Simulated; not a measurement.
AlAs (F-43m, No. 216): the geometry relaxed with DFT, PAW plane waves, r2scan; the starting structure was generated, so it need not be a known form of this composition.

```
CELL_PARAMETERS angstrom
5.67787 0.00000 0.00000
0.00000 5.67787 0.00000
0.00000 0.00000 5.67787
ATOMIC_POSITIONS crystal
Al 0.25000 0.25000 0.25000
As 0.00000 0.00000 0.00000
Al 0.25000 0.75000 0.75000
As 0.00000 0.50000 0.50000
Al 0.75000 0.25000 0.75000
As 0.50000 0.00000 0.50000
Al 0.75000 0.75000 0.25000
As 0.50000 0.50000 0.00000
```

> What will a map of the projected electrostatic potential along [111] show? Computed as the sum of neutral-atom potentials (tabulated electron scattering factors, B = 0.5 Å²) projected along the beam and smoothed by 0.25 Å; brighter is more positive. The display is stretched by a gamma of 0.6; percentages refer to the linear signal.

The columns repeat on a hexagonal net with a repeat of 2.32 Å (plane group p6mm). All columns are alike (As + Al). The shortest distance between visible columns is 2.32 Å in projection. Along the beam the structure repeats every 9.83 Å (by the cell; the image doesn't show it).

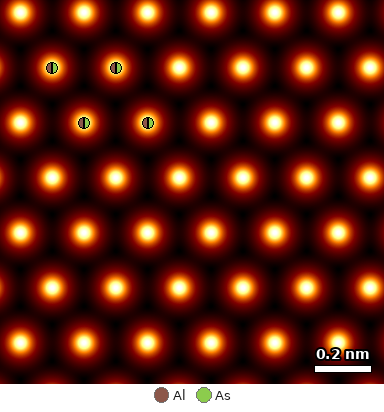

The simulated image, with the columns of the model marked in one corner.

> What mean inner potential do neutral atoms give for this crystal?

About 14 V (the sum of the forward scattering factors over the cell volume; bonding usually lowers the true value).

Time and hardware: the run behind this (2 atoms in its input) took 33 s on 2 threads of Arm Neoverse N1, with a peak memory of 0.45 GiB. The command was `dft run input.yaml --threads 2 --pin off --max-ram 2560MiB --backend cpu --events-out ev --progress --plain --runs-dir out`. The host was shared with other jobs. The program was a development build.
